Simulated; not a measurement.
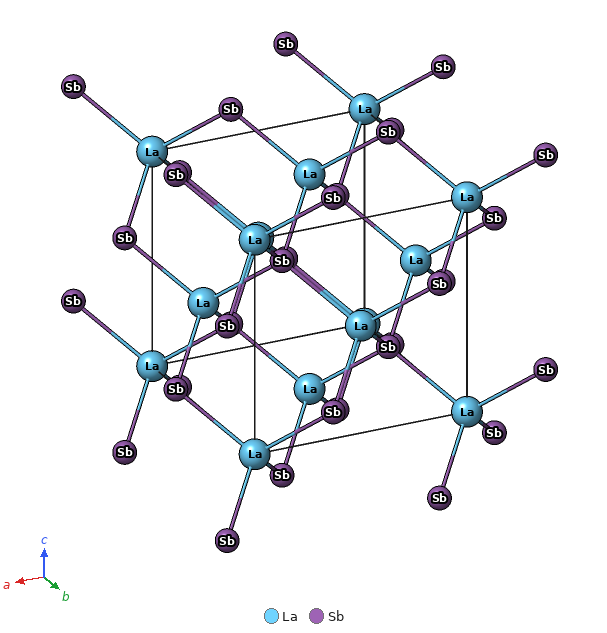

Drawn in the ball-and-stick manner and seen from a general direction. The frame is the conventional unit cell; atoms at its boundary are shown with their periodic copies. Atoms just outside the outline that bond to atoms inside are added.

LaSb, space group F-43m (No. 216), a = 7.27 Å, b = 7.27 Å, c = 7.27 Å, α = 90.00°, β = 90.00°, γ = 90.00°.

Level of theory and settings: DFT, r2SCAN, plane waves, PAW, a plane-wave cutoff of 500 eV, k-points about 0.25 Å⁻¹ apart, no spin polarisation.

> Is it conducting or gapped at this level?

A semiconductor at this level, with a gap of 1.56 eV, direct.

> State the electronic part of the dielectric constant.

ε∞ averages 7.5.

Its origin is a structure type filled with these elements by a generator (whether the compound takes this form wasn't checked). Earlier steps of the study may have refined or changed the cell and positions. It was run through an electronic-structure code as a DFT input.

Run time: the run behind this (2 atoms in its input) took 78 s on 2 threads (processor not recorded). The program was a development build.
